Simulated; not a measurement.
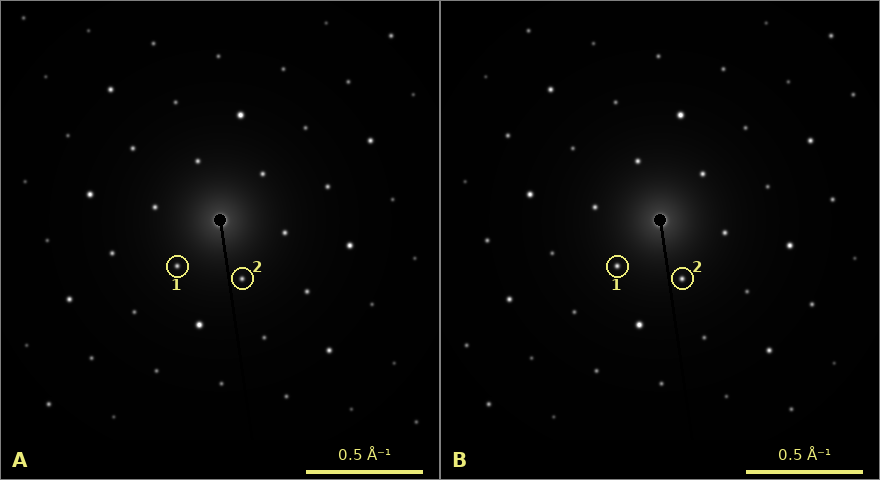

Kinematic electron diffraction patterns (300 kV, B = 0.5 Å², same scale) along [101] of the run's own cell, for the start and the end of one relaxation of Cs2Pt with the program, DFT, PAW plane waves, lda, spin-orbit. k mesh 5×5×5. The start is a generated model structure, and the relaxation ends in the nearest stationary point of its symmetry, not necessarily the ground state. Spot 1 is -1 -1 1 and spot 2 is 0 -1 0 in both.

Start structure:

```
CELL_PARAMETERS angstrom
2.15887 3.73927 0.00000
-2.15887 3.73927 0.00000
0.00000 -2.49285 6.42183
ATOMIC_POSITIONS crystal
Cs 0.25600 0.25600 0.76800
Cs 0.74400 0.74400 0.23200
Pt 0.00000 0.00000 0.00000
```

**Which pattern belongs to the start structure, and which to the relaxed one?**

A is the start: its cell gives d(1) = 3.671 Å, d(2) = 3.671 Å and an angle of 63.5°. The spot positions hardly differ, so the intensities decide: those computed from the start structure match A, and B is the relaxed structure.

**Name reflections whose intensity changes strongly on relaxation.**

2 -1 -2 goes from 2.3 to 11 % of the strongest spot; 2 1 -2 goes from 16 to 4.9 % of the strongest spot.

**Summarise the relaxation behind the change.**

The cell was held fixed; with the mean shift removed, the atoms moved by up to 0.31 Å relative to the cell; the space group stayed R-3m (No. 166); the free energy fell by 180 meV an atom.

Time and hardware: the run behind this (3 atoms in its input) took 49 s (wall time) on 2 threads (processor not recorded). Launch command: `dft run input.yaml --threads 2 --pin off --max-ram 3584MiB --backend cpu --events-out ev --progress --plain --runs-dir out`. The program was a development build.
